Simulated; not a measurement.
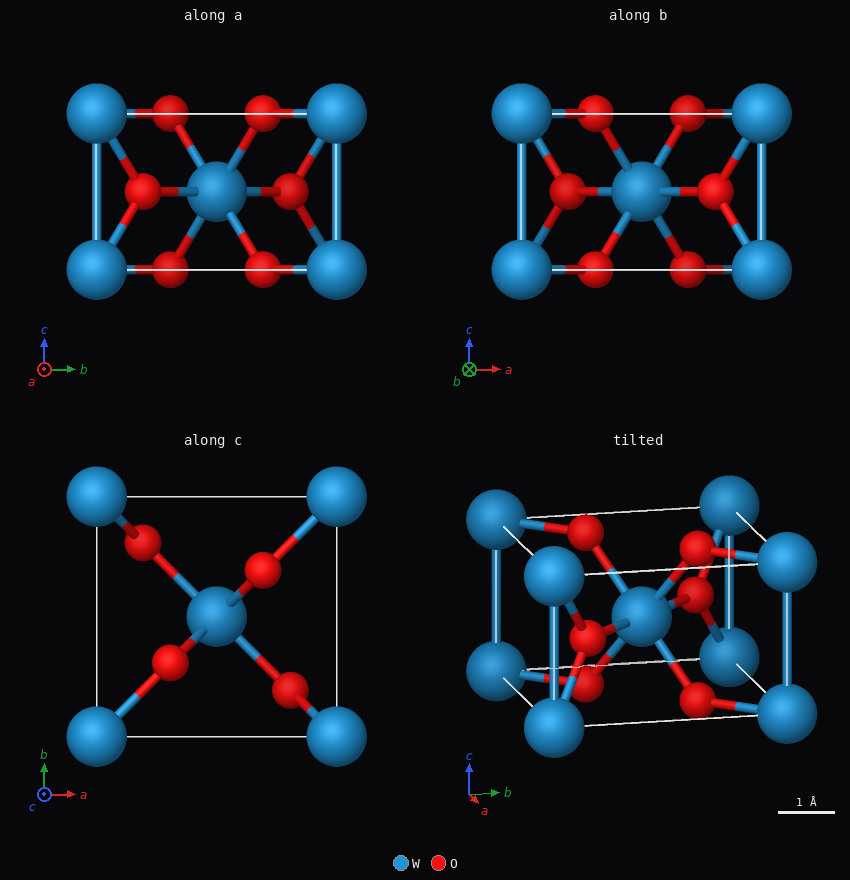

The image is a ball-and-stick drawing of a crystal, viewed along the a axis, along the b axis, along the c axis and slightly off an axis. Thin lines show the conventional unit cell, with boundary atoms drawn in all their periodic places.

Lattice parameters: a = 4.326 Å, b = 4.326 Å, c = 2.814 Å, α = 90.00°, β = 90.00°, γ = 90.00°. Put a along x and b in the xy plane.

Record the structure as a POSCAR file, with free fractional coordinates to two decimals.

```
W O
1.0
     4.326    0.000    0.000
     0.000    4.326    0.000
     0.000    0.000    2.814
W O
2 4
Direct
  0.00 0.00 0.00
  0.50 0.50 0.50
  0.31 0.31 0.00
  0.19 0.81 0.50
  0.69 0.69 0.00
  0.81 0.19 0.50
```

Note that this is a generated cell, made by putting these elements into a known structure type (the compound may or may not exist in this form), and that it hasn't been relaxed. It was the input of a calculation with the program.

At this level of theory the cell isn't at rest (compressed, at 131 GPa and force components up to 3.5 eV/Å), so its distances can differ from those at equilibrium, the more so the softer the solid.

Time and hardware: the run behind this (6 atoms in its input) took 86 s (wall time) on one thread (processor not recorded). The program was a development build.
